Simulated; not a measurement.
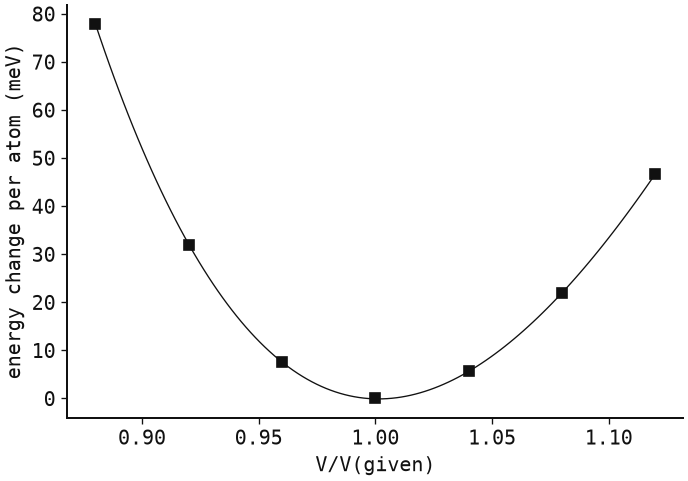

Plotted: energy change per atom against V/V(given).

How it was computed, with an electronic-structure code: plane-wave DFT, scalar-relativistic PAW made under PBE with cores redone for the functional, no dispersion; the given relaxed cell is scaled uniformly, energy at zero smearing counts from the unscaled cell, pressure at the given Fermi-Dirac smearing is positive in compression. Level: r2SCAN, no spin polarisation.

For which of these solids was it computed?
A. Si, Im-3m (No. 229), 14.1 Å³/atom
B. Rb, Pm-3m (No. 221), 98.7 Å³/atom
C. Ta, Fm-3m (No. 225), 18.6 Å³/atom

Answer. A, Si: energy change per atom from 0.00 meV to 77.97 meV, V0 14.14 Å³/atom, B0 93.8 GPa. The others give: Ta, energy change per atom from 0 meV to 201 meV, V0 18.62 Å³/atom, B0 198 GPa; Rb, energy change per atom from 0.00 meV to 10.77 meV, V0 98.21 Å³/atom, B0 2.18 GPa.

Time and hardware: 21 timed runs behind this (r2SCAN equation of state) took 2.3 to 12 s of wall time each (median 5.5 s), on one thread of Intel Xeon Platinum 8259CL (Skylake/Cascade Lake). The hosts were shared, and the program was a development build.
